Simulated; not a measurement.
W

Input file:

```
crystal:
  lattice:
    - [-1.8875023084, 1.8879129919, 1.3339091072]
    - [1.8879129919, -1.8875023084, 1.3339091072]
    - [3.1791218809, 3.1791218809, -1.3331569396]
  atoms:
    - { symbol: W, position: [5.96827e-05, 0.9999403173, 0.0] }
    - { symbol: W, position: [0.7499403173, 0.2500596827, 0.5] }
hamiltonian:
  xc: pbesol
  pseudopotentials:
    kind: paw
    paw:
      W: "pseudopotentials/W.paw"
basis:
  ecutwfc: 420
  fft_grid_basis: typed
kpoints:
  mp_grid: { grid: [15, 15, 8], shift: [0, 0, 0] }
magnetization:
  spin_polarized: false
scf:
  occupations: { method: fermi_dirac, width: 0.1 }
  lower_state_search: "off"
output:
  stress: true
  write_density: true
  write_potential: true
  elf: true
  volumetric_format: npy
```

Below, planes, directions and counts refer to the conventional cell (a = 2.67 Å, b = 5.34 Å, c = 8.99 Å, α = 90.00°, β = 89.98°, γ = 90.00°).

Space group Fddd (the run itself found C2/c); set up as W, beta-Sn type; a generated structure, not necessarily the stable one; a base cell at its own volume.

All numbers below come from DFT, PBEsol, plane waves (420 eV) with PAW, scalar-relativistic.

What can the converged valence pseudo-density and electron localisation function tell about the bonding?

Answer. W–W (2.67 Å): the density is about 0.47 e/Å³ at the midpoint; the ELF is about 0.40 at the midpoint.

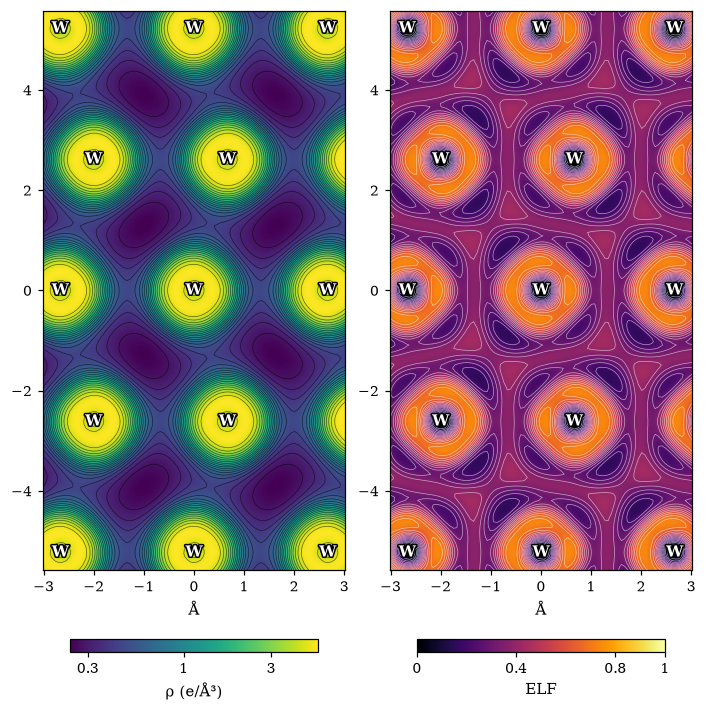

Computed valence pseudo-density and electron localisation function on the (011) plane of the conventional cell, in this order. 

The PBEsol equation of state behind this (2 atoms in its input) took 11 s on 2 threads (processor not recorded). The program was a development build.
